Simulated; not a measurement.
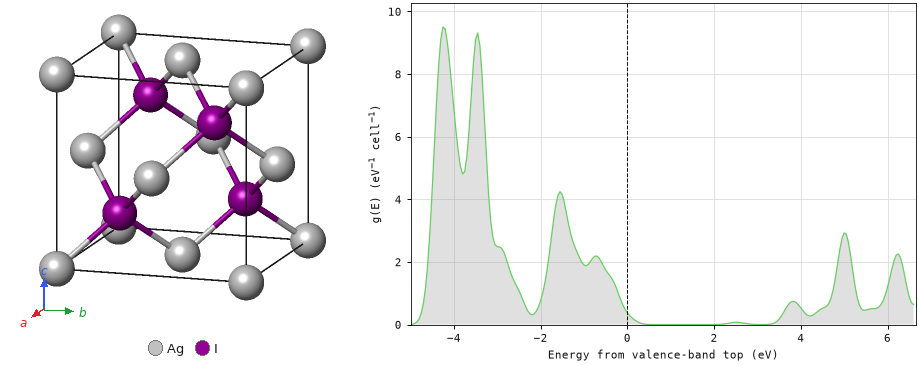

Density of states, beside the structure. Energies are counted from the top of the valence band. The curve is built from the levels of the k mesh with Gaussians 0.4 eV wide, which also blur the band edges.

System: AgI, space group F-43m, 2 atoms in the cell, zincblende type, hydrostatic strain +1.0%.

```cif
data_structure
_symmetry_space_group_name_H-M 'P 1'
_symmetry_Int_Tables_number 1
_cell_length_a 4.6973
_cell_length_b 4.6973
_cell_length_c 4.6973
_cell_angle_alpha 60.000
_cell_angle_beta 60.000
_cell_angle_gamma 60.000
_cell_volume 73.29
loop_
_atom_site_label
_atom_site_type_symbol
_atom_site_fract_x
_atom_site_fract_y
_atom_site_fract_z
_atom_site_occupancy
Ag1 Ag 0.00000 0.00000 0.00000 1
I1 I 0.25000 0.25000 0.25000 1
```

Method: DFT, HSE06, plane waves, PAW, no spin polarisation, 4×4×4 k mesh, 420 eV cutoff.

### Is there a gap at the Fermi level, and how wide?

There is a gap; over the k points computed it is 2.51 eV (direct among those points).

Spin-orbit coupling is left out, which matters for I.

Timing: the HSE06 single point behind this (2 atoms in its input) took 19 s on 2 threads (processor not recorded). Command: `dft run input.yaml --threads 2 --pin off --max-ram 2211MiB --backend cpu --events-out ev --progress --plain --runs-dir out`. The program was a development build.
